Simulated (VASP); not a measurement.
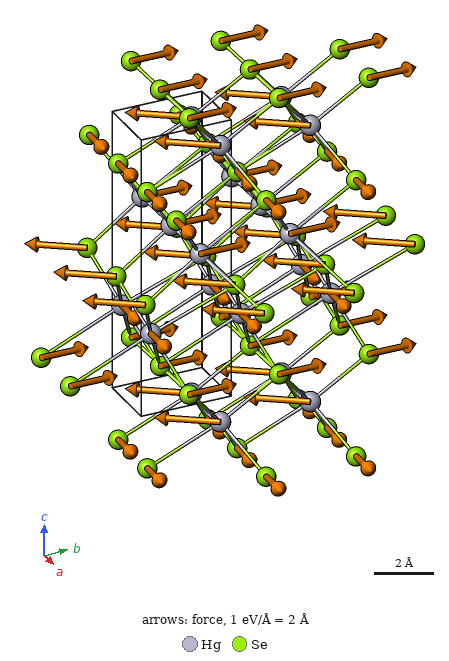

Starting geometry of crystalline HgSe (a generated structure, set up in P3_121) with the computed forces as orange arrows. A ball-and-stick model of the cell of the calculation, repeated 2 × 2 × 1 with one cell outlined, seen slightly off an axis.

The run lets cell and atoms move.

Method: Kohn-Sham DFT of a periodic cell, PBE with D3(BJ), VASP PAW PBE potentials, recommended (VASP).

The input:
```
  PREC = Accurate
  ENCUT = 600
  EDIFF = 1E-6
  ISMEAR = 0
  SIGMA = 0.03
  LREAL = F
  LASPH = T
  NELM = 80
  ALGO = Normal
  ISIF = 3
  LWAVE = F
  LCHARG = F
  GGA = PE
  IVDW = 12
  IBRION = 2
  NSW = 90
  EDIFFG = -0.01
  KPAR = 2
```

Run as
```bash
cat potpaw_PBE.64/Hg/POTCAR potpaw_PBE.64/Se/POTCAR > POTCAR
mpirun -np 2 vasp_std > vasp.out
```

What follows when this structure is relaxed?

Answer. It isn't relaxed: the largest force vector, on Hg atoms, is 1.20 eV/Å. The final displacements follow the starting forces only in part (cosine between the two patterns 0.80). Over 20 geometry steps the energy falls by 124 meV per atom. Largest force component: 1.2 eV/Å at the start, 0.0069 eV/Å at the end. The pressure goes from 0.06 to −0.02 GPa. The largest moves relative to the cell, 0.34 Å, are those of Se atoms. Largest moves by element: Se 0.34 Å, Hg 0.06 Å. The drawn cell changes as follows: a = b 4.273 → 4.051 Å (−5.2 %), c 9.799 → 9.923 Å (+1.3 %); the volume changes by −9.0 %. Some distances before and after: Hg–Se 3.359 → 2.978 Å, Hg–Se 2.604 → 2.795 Å, Hg–Se 3.005 → 2.828 Å. Bond angles that change, for instance: Hg–Se–Hg 159.8° → 174.7°, Se–Hg–Se 74.0° → 87.2°, Hg–Se–Hg 103.6° → 94.6°. The space group stays P3_121 (No. 152). It ran on 2 threads of Intel(R) Xeon(R) Platinum 8175M CPU @ 2.50GHz (Skylake/Cascade Lake) (shared host).

Run time: the PBE+D3(BJ) cell relaxation behind this (6 atoms in its input) needed 34 min of wall time on 2 MPI ranks of Intel Xeon Platinum 8175M (Skylake/Cascade Lake). The machine was shared with other jobs.
